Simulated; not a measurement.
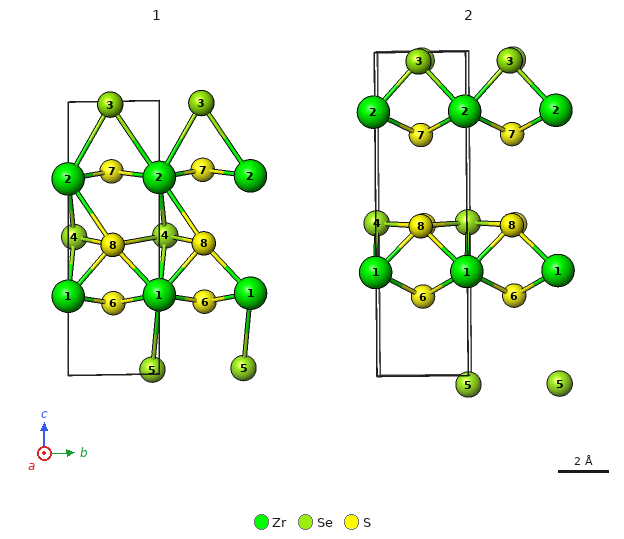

Two geometries of crystalline Zr2Se3S3 (built on the La2Tl3Sn3-47 type type), drawn at one scale. One is the start of a relaxation, the other its converged end. The picture is a ball-and-stick view of the cell of the calculation, repeated 1 × 2 × 1 with one cell outlined, seen along the a axis.

Computed with DFT, PBEsol, plane waves, PAW. (plane-wave cutoff 420 eV; k-point mesh 6 × 6 × 2; occupations fermi dirac; smearing width 0.05 eV; no spin polarisation; cell and atoms relaxed; force threshold 0.01 eV/Å; at most 120 steps)

Which one is relaxed?

Answer. Structure 2 is the relaxed one. Case: shaken. Over 23 accepted moves (27 points after the start) the energy falls by 333 meV per atom. Largest force component: 1.8 eV/Å at the start, 0.0016 eV/Å at the end. The pressure goes from 3.66 to 0.00 GPa. The line search rejected the trial steps at points 16, 18 of the run, counted from 0. The SCF was repeated twice at an unchanged geometry on a basis and grid sized afresh for the cell, which shifted the energy by 1.8 meV per atom at most. The largest move relative to the cell is that of Zr2, 1.27 Å along +c. By element the largest moves are Zr 1.27 Å, Se 0.65 Å, S 0.28 Å. The drawn cell changes as follows: a 3.676 → 3.724 Å (+1.3 %), b 3.678 → 3.680 Å (+0.1 %), c 11.033 → 13.063 Å (+18.4 %), α 89.0° → 89.9°, β 88.6° → 89.9°, γ 88.9° → 92.8°; the volume changes by +19.9 %. Near-neighbour distances that change, for instance: Zr2–Se4 2.990 → 4.893 Å, Zr2–Se4 (another image) 2.986 → 4.855 Å, Zr2–S8 3.211 → 4.978 Å, Zr1–Se5 3.534 → 4.971 Å. Near contacts open, among them: Zr1–Se5 (3.53 → 4.97 Å), Zr2–S8 (3.21 → 4.98 Å), Zr2–Se4 (2.99 → 4.85 Å), Zr2–Se4 (2.99 → 4.89 Å). Bond angles that change, for instance: Zr2–S7–Zr2 167.8° → 138.8°, Zr1–S6–Zr1 164.7° → 136.8°, Zr2–S7–Zr2 167.5° → 140.6°. The space group stays P1 (No. 1). The run took 5.6 min on 4 threads of Arm Neoverse V1, with other jobs on the host, peak memory 0.73 GiB.

Limits of the set-up: without a dispersion correction the spacing of layers or molecules that only dispersion holds together is unreliable.
